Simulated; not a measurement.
**Gd3TiSi8Ag8 (cell with a defect): density, localisation and related maps**

Input

```
crystal:
  lattice:
    - [4.1255701749, -4.1255701749, 0.0]
    - [4.1255701749, 4.1255701749, 0.0]
    - [0.0, 0.0, 10.5980787261]
  atoms:
    - { symbol: Ti, position: [0.5, 0.5, 0.0] }
    - { symbol: Gd, position: [0.0, 0.5, 0.5], spin: 7.64 }
    - { symbol: Gd, position: [0.0, 0.0, 0.0], spin: 7.64 }
    - { symbol: Gd, position: [0.5, 0.0, 0.5], spin: 7.64 }
    - { symbol: Ag, position: [0.75, 0.25, 0.25] }
    - { symbol: Ag, position: [0.25, 0.25, 0.75] }
    - { symbol: Ag, position: [0.25, 0.75, 0.25] }
    - { symbol: Ag, position: [0.75, 0.75, 0.75] }
    - { symbol: Ag, position: [0.25, 0.25, 0.25] }
    - { symbol: Ag, position: [0.75, 0.25, 0.75] }
    - { symbol: Ag, position: [0.75, 0.75, 0.25] }
    - { symbol: Ag, position: [0.25, 0.75, 0.75] }
    - { symbol: Si, position: [0.0, 0.0, 0.3919838355] }
    - { symbol: Si, position: [0.5, 0.0, 0.8919838355] }
    - { symbol: Si, position: [0.5, 0.5, 0.3919838355] }
    - { symbol: Si, position: [0.0, 0.5, 0.8919838355] }
    - { symbol: Si, position: [0.0, 0.0, 0.6080161645] }
    - { symbol: Si, position: [0.5, 0.0, 0.1080161645] }
    - { symbol: Si, position: [0.5, 0.5, 0.6080161645] }
    - { symbol: Si, position: [0.0, 0.5, 0.1080161645] }
basis:
  ecutwfc: 420
  xc_grid: 2
kpoints:
  mp_grid: { grid: [4, 4, 2], shift: [0.5, 0.5, 0.5] }
hamiltonian:
  xc: pbesol
scf:
  occupations: { method: gaussian, width: 0.05 }
  lower_state_search: "off"
output:
  forces: true
  stress: false
  eigenvalues: true
  populations: true
  hubbard: { sites: [{ species: Gd, l: f }] }
  write_density: true
  write_potential: true
  elf: true
  volumetric_format: npy
magnetization:
  spin_polarized: true
relax:
  adjacent_minimum: "off"
  f_tol: 0.03
  max_steps: 40
```

Command:

```sh
dft run input.yaml --threads 8 --pin off --max-ram 14336MiB --backend cpu --events-out ev --progress --plain --runs-dir out
```

The fields are those of the run's last geometry, not of the input's.

Spin-polarised.

These are results of an electronic-structure code, DFT PBEsol, scalar-relativistic, plane waves, PAW, not measurements.

In a PAW calculation such maps are meaningful between the atoms, not at the nuclei.

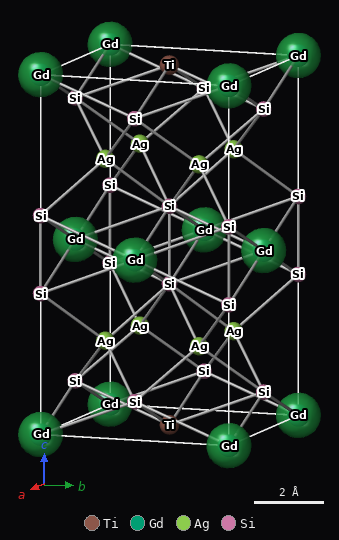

Figure 1. Isosurface of the spin density (up minus down) at +1.5 e/Å³ (green), seen slightly off an axis. Sticks mark near contacts.

Describe the spin distribution.

The largest spin moments sit on Gd: +6.9 μB (×3) in one cell of 20 atoms, with smaller moments on other sites: Ti (up to +0.61 μB): parallel moments (a ferromagnetic arrangement) in this solution. The cell of the calculation (20 atoms) carries 21.5 μB of net spin moment.

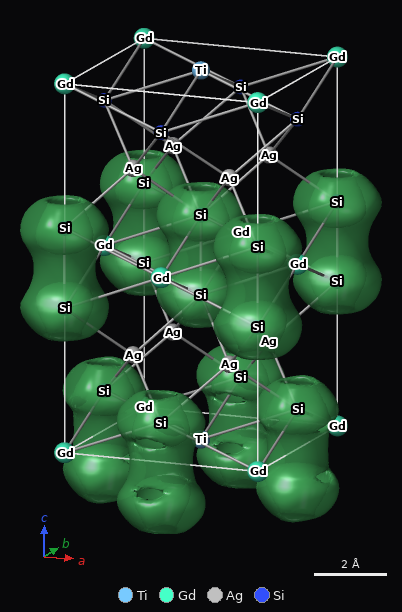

Figure 2. Isosurface of the electron localisation function at 0.65 (green), seen slightly off an axis. Core shells and regions of very low density are left out. Sticks mark near contacts.

What do the ELF domains correspond to?

The ELF exceeds this value in four regions between bonded Si–Si atoms, counted in one cell of 20 atoms. Any copies at cell faces, edges or corners count once. Along the contacts the grid gives the following. Si–Si (2.26 Å): the ELF peaks at about 0.85 between the atoms. Si–Ag (2.54 Å): the ELF peaks at about 0.75 in the valence shell of Si, 0.9 Å from its nucleus, and is about 0.35 at the midpoint.

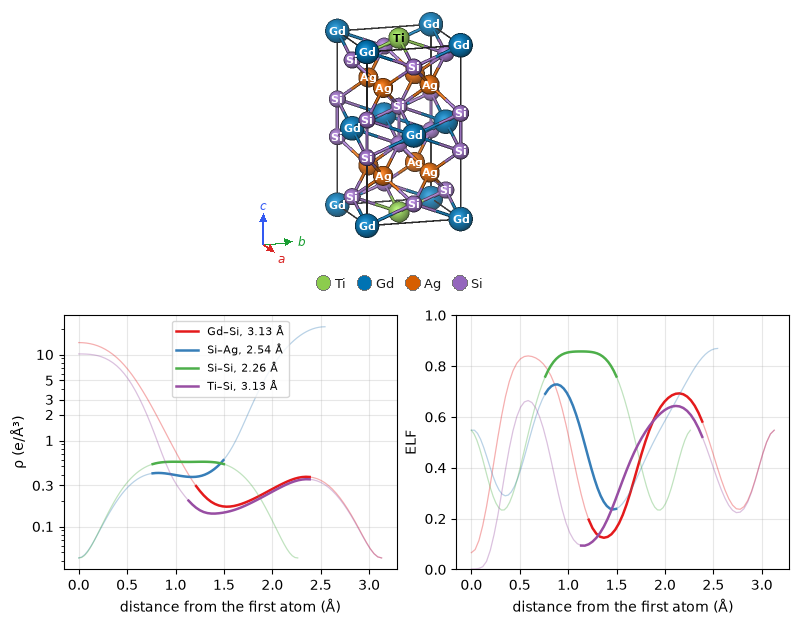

Figure 3. Valence electron density and electron localisation function along straight lines between neighbouring atoms. Thin, pale parts lie inside the atomic spheres. The structure is drawn too.

Compare the contacts.

Gd–Si (3.13 Å): ρ is about 0.17 e/Å³ halfway; the ELF peaks at about 0.70 in the valence shell of Si, 1.0 Å from its nucleus, and drops to about 0.10 between the two atoms.
Si–Ag (2.54 Å): the density is about 0.39 e/Å³ at the midpoint; the ELF peaks at about 0.75 in the valence shell of Si, 0.9 Å from its nucleus, and is about 0.35 at the midpoint.
Si–Si (2.26 Å): the density is about 0.56 e/Å³ at the midpoint; the ELF peaks at about 0.85 between the atoms.
Ti–Si (3.13 Å): ρ is about 0.15 e/Å³ halfway; the ELF peaks at about 0.65 in the valence shell of Si, 1.0 Å from its nucleus, and is about 0.35 at the midpoint.

Does the calculation make it a metal, or give it a gap?

It is metallic or semimetallic at this level of theory: no gap opens.

The PBEsol relaxation behind this (20 atoms in its input) took 15 s on 8 threads of Arm Neoverse V2, with a peak memory of 1.6 GiB. The host was shared, and the program was a development build.
